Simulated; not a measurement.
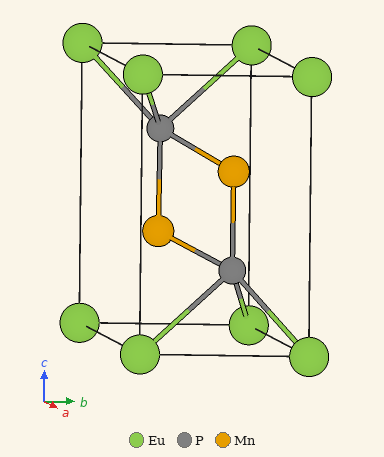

Ball-and-stick representation of a periodic structure, projected slightly off an axis. The edges of the cell (the run's own, in a reduced setting) are marked.

```cif
data_structure
_symmetry_space_group_name_H-M 'P 1'
_symmetry_Int_Tables_number 1
_cell_length_a 3.9800
_cell_length_b 4.0624
_cell_length_c 6.8377
_cell_angle_alpha 88.423
_cell_angle_beta 88.385
_cell_angle_gamma 60.891
_cell_volume 96.54
loop_
_atom_site_label
_atom_site_type_symbol
_atom_site_fract_x
_atom_site_fract_y
_atom_site_fract_z
_atom_site_occupancy
Eu1 Eu 0.00122 0.00185 0.99953 1
P1 P 0.67907 0.65775 0.26845 1
P2 P 0.33193 0.34847 0.73464 1
Mn1 Mn 0.67021 0.66360 0.62102 1
Mn2 Mn 0.32699 0.34409 0.36724 1
```

The numbers come from DFT, PAW plane waves, r2SCAN, using wavefunction cutoff 500 eV, k-points about 0.36 Å⁻¹ apart, cold smearing of 0.0097 eV, collinear spins.

Which magnetic order comes out?

In the lowest state found: ferrimagnetic (within this cell). Site moments: 1 Eu +6.7 μB, 1 Mn +3.8 μB and 1 Mn −3.7 μB. The net spin moment of the whole cell is 6.9 μB.

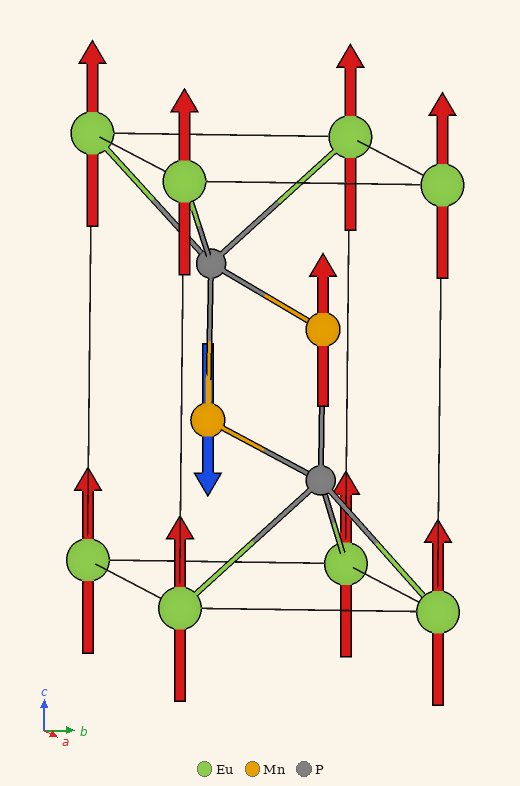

Arrows are the site magnetic moments above 0.25 μB (those induced on non-metal atoms are left out); longer means larger, and red and blue are up and down (without spin-orbit coupling the axis itself is arbitrary).

What is drawn is a known structure type with the cell strained and the atoms shaken on purpose; it hasn't been relaxed. It was run through an electronic-structure code as a DFT input.

At this level of theory the cell isn't at rest (force components up to 0.7 eV/Å), so its distances can differ from those at equilibrium, the more so the softer the solid, and its magnetic state may change on relaxation.

The run behind this (5 atoms in its input) needed 4.4 min on one thread (processor not recorded). The program was a development build.
